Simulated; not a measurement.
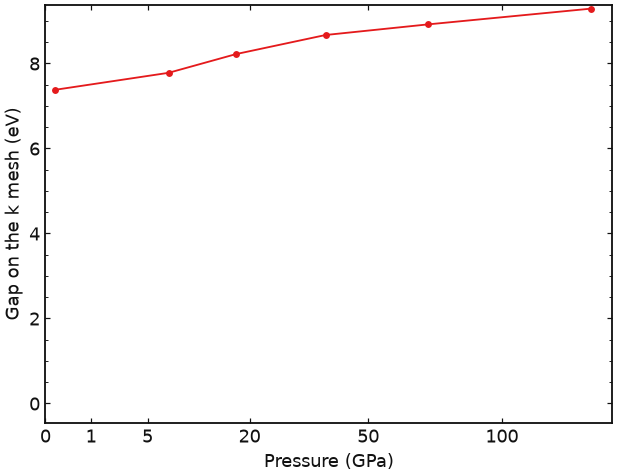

Smallest gap on the k mesh (the pressure axis goes as the square root).

System: fluorite-type CaF₂, space group Fm-3m, 3 atoms in the primitive cell; at the first point, cubic a = 5.325 Å, relaxed at zero pressure beforehand. The cell is squeezed uniformly and kept in this structure, whether or not it stays the stable one. Computed with an electronic-structure code: LDA, all-electron LAPW, no spin polarisation, no spin-orbit coupling, 11×11×11 k mesh.

How does the gap change along the series?

Answer. The gap grows from 7.38 eV at 0 GPa to 9.29 eV at 143 GPa.

```
pressure  gap (eV)  V/V0
   0 GPa      7.38  1.00
   7 GPa      7.78  0.94
  17 GPa      8.22  0.88
  38 GPa      8.67  0.80
  70 GPa      8.92  0.72
 143 GPa      9.29  0.62
```

LDA, GGA and most meta-GGA functionals understate gaps. A mesh with an odd division misses points of the zone boundary, where band edges can lie.

Run times: 6 timed runs behind this (inputs of 3 atoms) took 13 to 22 s of wall time each (median 18 s), on one thread of Arm Neoverse V1. The hosts were shared, and the program was a development build.
